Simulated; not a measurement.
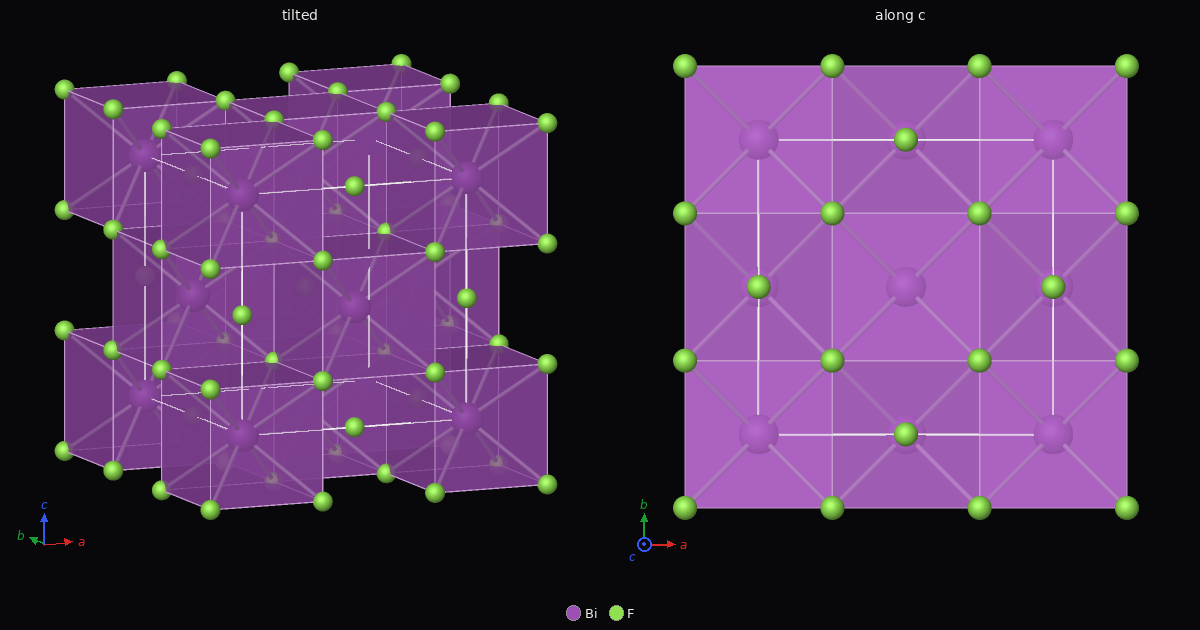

We look at a polyhedral model of the crystal slightly off an axis and along the c axis. The edges of the conventional unit cell are marked. Some atoms of the next cells are drawn as well.

BiF3, D0₃ (BiF₃ or Fe₃Al type), space group Fm-3m (No. 225), a = 5.785 Å, b = 5.785 Å, c = 5.785 Å, α = 90.00°, β = 90.00°, γ = 90.00°. The structure comes from a structure type known for this compound. Earlier steps of the study may have refined or changed the cell and positions. A calculation with the program used it as input.

This one geometry was computed with an electronic-structure code (DFT, plane waves, PAW) at three levels of theory: r2SCAN, PBE with spin-orbit coupling and PBE.

**Which level gives the highest pressure at this volume, and what does that say about its equilibrium volume?**

Highest: PBE with spin-orbit coupling (0.5 GPa) and PBE (0.1 GPa), which points to the largest equilibrium volume. Lowest, with the smallest volume: r2SCAN (-5.4 GPa). Levels within 0.5 GPa of each other can't be told apart.

**How does the band gap change with the level of theory?**

PBE with spin-orbit coupling: a gap of 3.21 eV on the k-mesh; PBE: a gap of 3.97 eV on the k-mesh; r2SCAN: a gap of 4.59 eV on the k-mesh.

**Collect the results in a table.**

| level | cutoff (eV) | k-mesh of the run's cell | gap (eV) | pressure (GPa) |
| --- | --- | --- | --- | --- |
| r2SCAN | 500 | 10×10×10 | 4.59 | -5.4 |
| PBE with spin-orbit coupling | 420 | 8×8×8 | 3.21 | 0.5 |
| PBE | 420 | 10×10×10 | 3.97 | 0.1 |

Gaps are taken on the k-mesh, the band path or extra points of each run.

Wall time of the runs with 4 atoms in the input: PBE single point, 0.47 s on 8 threads of Arm Neoverse V2; PBE single point with spin-orbit coupling, 4.3 s on 8 threads of Arm Neoverse V2; r2SCAN single point, 5.6 min on 4 threads of Arm Neoverse N1. Launch command of the longest: `dft run input.yaml --threads 4 --pin off --max-ram 9216MiB --backend cpu --events-out ev --progress --plain --runs-dir out`. This isn't a like-for-like benchmark. The hosts were shared with other jobs. The program was a development build.
